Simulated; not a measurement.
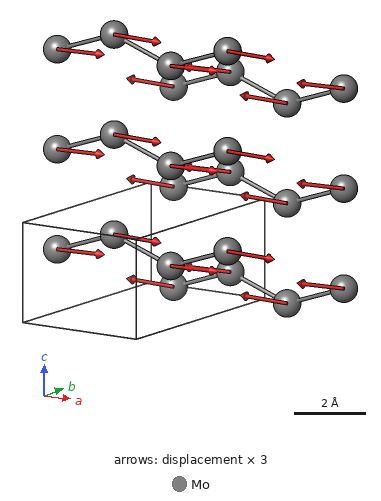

This is a relaxation of solid Mo (built on the N_62 type) (coarse preliminary run). The starting structure is drawn; red arrows show the displacements (the part carried along by the change of the cell is left out), magnified 3 times.

A ball-and-stick model of the cell of the calculation, repeated 2 × 1 × 3 with one cell outlined, seen from a free direction.

Case: N type (Pnma, No. 62).

The calculation used DFT PBE, scalar-relativistic, plane waves, PAW. Settings: plane-wave cutoff 420 eV; k-point mesh 4 × 4 × 6; occupations gaussian; smearing width 0.1 eV; no spin polarisation; cell and atoms relaxed; force threshold 0.04 eV/Å; at most 70 steps.

**What did the optimiser do to the structure, and how much energy did it gain?**

The largest moves relative to the cell, 0.55 Å, are those of Mo atoms. The volume changes by −13.4 %, with a 3.909 → 5.230 Å (+33.8 %), b 6.481 → 4.641 Å (−28.4 %), c 2.915 → 2.635 Å (−9.6 %). Near-neighbour distances that change, for instance: Mo–Mo 3.981 → 2.970 Å, Mo–Mo 2.067 → 2.679 Å, Mo–Mo 3.338 → 2.765 Å, Mo–Mo 2.975 → 3.326 Å. New near contacts form: Mo–Mo (3.34 → 2.77 Å). Among the angles between lasting bonds that change: Mo–Mo–Mo 142.1° → 155.0°. The space group stays Pnma (No. 62). The energy falls by 2292 meV per atom in 14 accepted moves (18 points after the start). The largest force component goes from 4.6 to 0.012 eV/Å. Pressure: 35.06 GPa at the start and 0.26 GPa at the end. The line search rejected the trial steps at points 9, 11 of the run, counted from 0. The SCF was repeated twice at an unchanged geometry on a basis and grid sized afresh for the cell, which shifted the energy by 37.9 meV per atom at most. The run took of the order of 90 core-seconds on a shared host.

Limits of the set-up: the k-point mesh may be coarse for a cell with partly filled bands.
